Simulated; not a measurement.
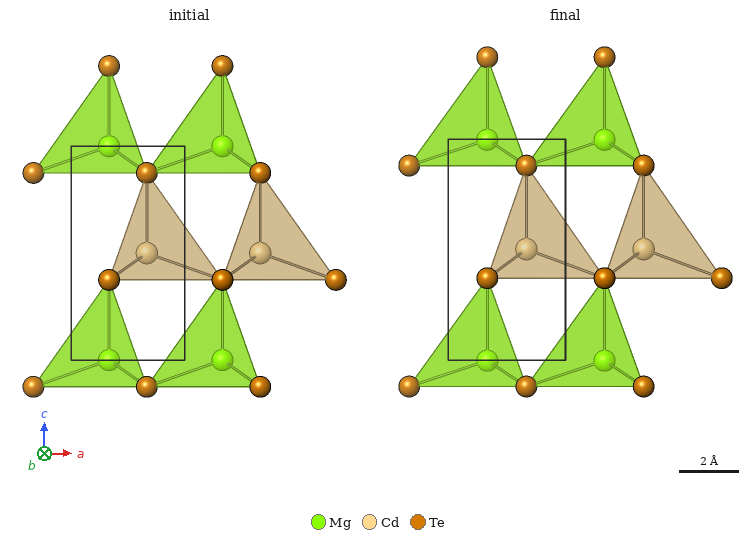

The structure of a crystal of MgCdTe₂ (a generated structure, set up in P3m1) before (left) and after (right) a relaxation, at one scale.

Style: polyhedral. Shown: the cell of the calculation, repeated 2 × 1 × 1 with one cell outlined, along the b axis.

Computed with DFT, PBE, plane waves, PAW. Settings: plane-wave cutoff 420 eV; k-point mesh 6 × 6 × 4; occupations fermi dirac; smearing width 0.02 eV; no spin polarisation; cell and atoms relaxed; force threshold 0.005 eV/Å.

Q: What changed between the two?

A: The energy falls by 0.177 eV per cell of the calculation in 4 accepted moves (5 points after the start). The largest force component goes from 0.36 to 0.0036 eV/Å. Pressure: 4.36 GPa at the start and −0.01 GPa at the end. At 1 point the geometry stayed and the basis and grid were re-selected for the new cell (energy shift of 1.8 meV per cell of the calculation at most each time). A Te atom moves most relative to the cell: 0.040 Å along +c. Largest moves by element: Te 0.040 Å, Mg 0.021 Å, Cd 0.015 Å. Cell: a = b 4.492 → 4.644 Å (+3.4 %), c 7.336 → 7.579 Å (+3.3 %). Volume +10.4 %. Among the contacts that change: Cd–Te 2.751 → 2.867 Å, Mg–Te 2.751 → 2.829 Å. The space group stays P3m1 (No. 156).

Timing: the PBE relaxation behind this (4 atoms in its input) needed 66 s of wall time on 2 threads of Intel Xeon at 2.5 GHz (Skylake/Cascade Lake). Launch command: `dft run input.yaml --threads 2 --pin off --max-ram 2211MiB --backend cpu --events-out ev --progress --plain --runs-dir out`. The host was shared, and the program was a development build.
